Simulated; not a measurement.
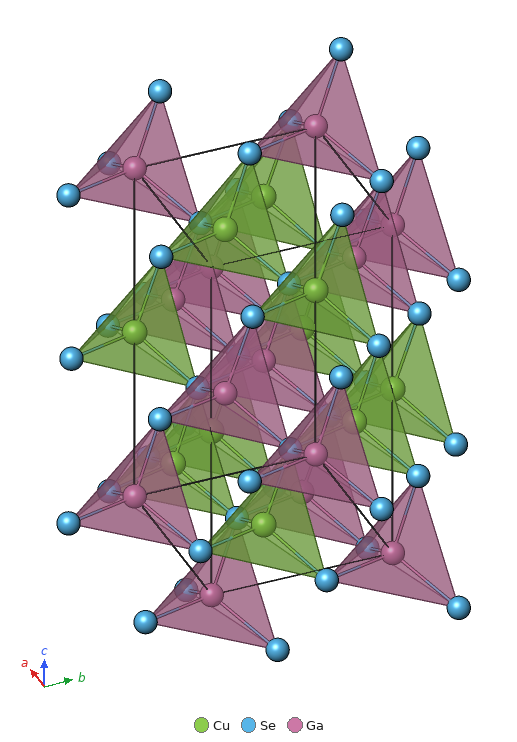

Shown here is a polyhedral view of the crystal, taken from a general direction. The conventional unit cell is outlined; an atom on or near a face, edge or corner is repeated at each equivalent position. A few atoms beyond the faces are included.

GaCuSe2, space group I-42d (No. 122), a = 5.57 Å, b = 5.57 Å, c = 11.07 Å, α = 90.00°, β = 90.00°, γ = 90.00°.

The calculation used DFT, PBEsol, plane waves, PAW, with wavefunction cutoff 420 eV, k-points about 0.40 Å⁻¹ apart, Fermi-Dirac smearing of 0.05 eV, no spin polarisation.

### Metal or not?

A semiconductor at this level, with a gap of 0.12 eV, direct.

Starting structure: a structure type filled with these elements by a generator (whether the compound takes this form wasn't checked). The geometry is the end of a relaxation with DFT, PBEsol, plane waves, PAW.

Cost: the PBEsol relaxation behind this (8 atoms in its input) needed 25 s (wall time) on 4 threads of AMD EPYC 9R45 (Zen 5), with a peak memory of 0.87 GiB. The host was shared, so the time is rough. The program was a development build.
